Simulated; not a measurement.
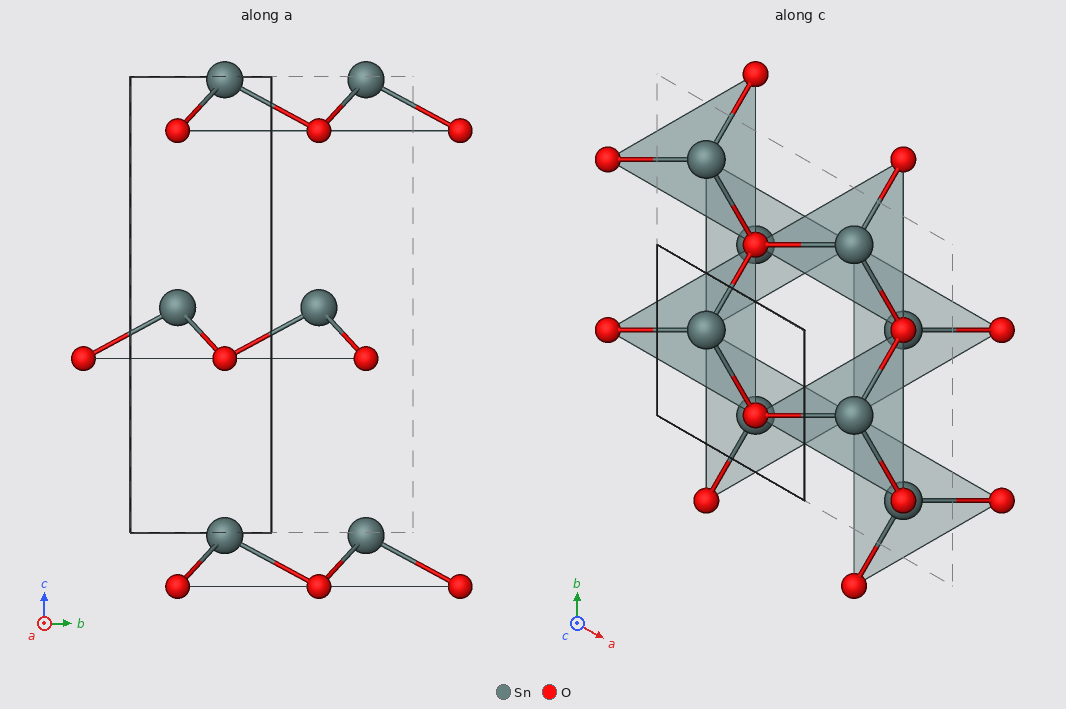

Structure drawing (polyhedral), viewed along the a axis and along the c axis. The solid frame is a single conventional unit cell within a 2×2×1 block. A few atoms beyond the faces are included.

SnO, space group P6_3mc (No. 186), a = 3.30 Å, b = 3.30 Å, c = 9.22 Å, α = 90.00°, β = 90.00°, γ = 120.00°.

All computed values are from G0W0 on HSE06, plane waves, PAW. Settings: 420 eV cutoff, 6×6×2 k-mesh, no spin polarisation.

Classify it as metallic or gapped, with the value.

Answer. A semiconductor with a GW gap of 2.54 eV on the k-mesh; by the Kohn–Sham levels that the GW step starts from, with a gap of 1.94 eV, indirect; the smallest direct gap is 2.26 eV.

Provenance: a structure type filled with these elements by a generator (whether the compound takes this form wasn't checked). Earlier steps of the study may have refined or changed the cell and positions. An electronic-structure calculation with the program was run on it.

Cost: the run behind this (4 atoms in its input) needed 11 min on 2 threads of Arm Neoverse V1, with a peak memory of 1.6 GiB. Launch command: `dft run input.yaml --threads 2 --pin off --max-ram 3686MiB --backend cpu --events-out ev --progress --plain --runs-dir out`. The host was shared, and the program was a development build.
